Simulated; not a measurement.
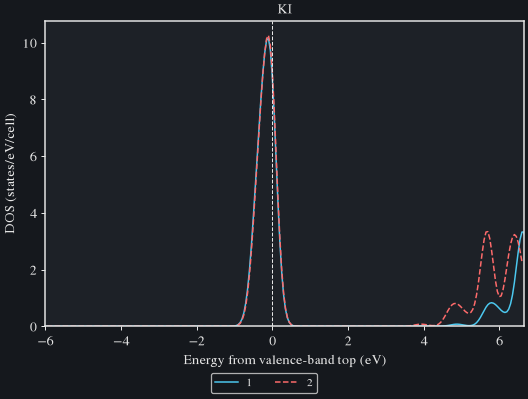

Total densities of states of KI, space group F-43m, 2 atoms in the cell, zincblende type, by two methods on the same cell. The curves are built from the levels of the k mesh with Gaussians 0.4 eV wide, which also blur the band edges. Each is counted from its own valence-band top.

Question: Which curve is which? The methods: PBEsol, HSE06.

Answer: 1 is HSE06; 2 is PBEsol. HSE06 gives a gap of 4.88 eV and PBEsol gives a gap of 3.94 eV.

Settings. HSE06: DFT, HSE06, plane waves, PAW, no spin polarisation, 4×4×4 k mesh, 420 eV cutoff. PBEsol: DFT, PBEsol, plane waves, PAW, no spin polarisation, 4×4×4 k mesh, 420 eV cutoff.

Spin-orbit coupling is left out, which matters for I.

Wall times with 2 atoms in the input: PBEsol single point, 0.6 s; HSE06 single point, 11 s. They ran on 4 threads of Arm Neoverse V2. Each time covers all that its run computed. The hosts were shared, so the times are rough. The program was a development build.
